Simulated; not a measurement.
```xyz
4
Lattice="3.4824 0.0000 0.0000 0.0000 3.4824 0.0000 0.0000 0.0000 6.9648" Properties=species:S:1:pos:R:3 pbc="T T T"
Tb    0.0000    0.0000    0.0000
P     1.7412    1.7412    1.7412
Tb    0.0000    0.0000    3.4824
P     1.7412    1.7412    5.2236
```

Space group Pm-3m; started from the CsCl prototype, which need not be the ambient phase; the SCF solution may not be the lowest one; Hubbard U of 6 eV on Tb f only; spin-polarised.

The calculation used an electronic-structure code, DFT PBE+U, scalar-relativistic, plane waves, PAW.

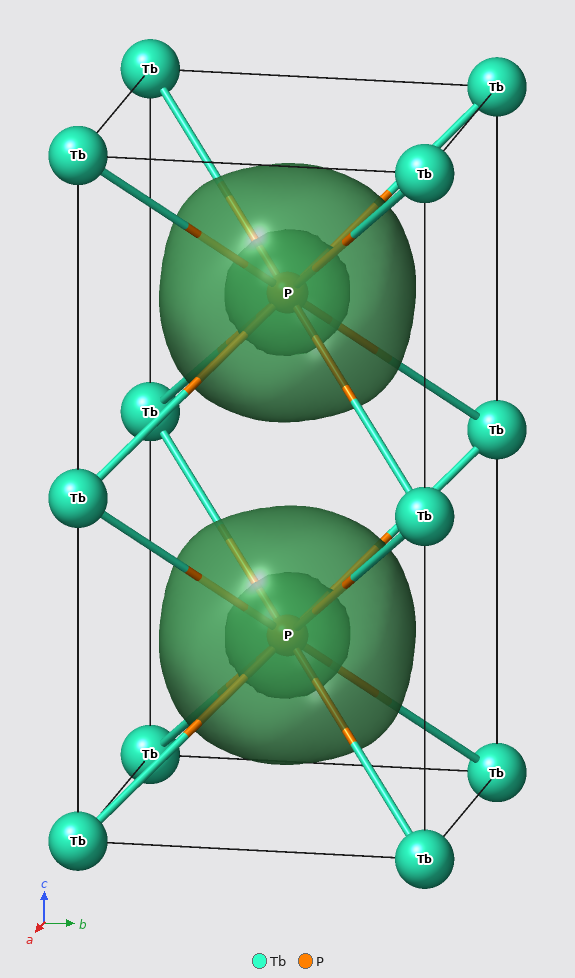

TbP. Isosurface of the electron localisation function at 0.65 (green), seen slightly off an axis. Core shells and regions of very low density are left out. Sticks mark near contacts.

Core electrons are frozen (PAW), and the valence fields are smoothed inside the atomic spheres.

Q: What do the ELF domains correspond to?

A: At this value the surface marks out two regions wrapped around P (the valence shell of each), counted in one cell of 4 atoms. Any copies at cell faces, edges or corners count once. Profiles from the grid: Tb–P (3.02 Å): the ELF peaks at about 0.85 in the valence shell of P, 0.9 Å from its nucleus, and drops to about 0.15 between the two atoms.

Q: Which magnetic arrangement did the calculation end in?

A: Antiferromagnetic in this solution, which needn't be the ground state, with some nearest magnetic neighbours parallel and some opposed; site moments Tb: +6.1 μB and −6.1 μB in one cell of 4 atoms.

Time and hardware: the PBE+U single point behind this (4 atoms in its input) needed 18 s of wall time on 2 threads of Arm Neoverse V2, with a peak memory of 0.75 GiB. Launch command: `dft run input.yaml --threads 2 --pin off --max-ram 2662MiB --backend cpu --events-out ev --progress --plain --runs-dir out`. The host was shared, so the time is rough. The program was a development build.
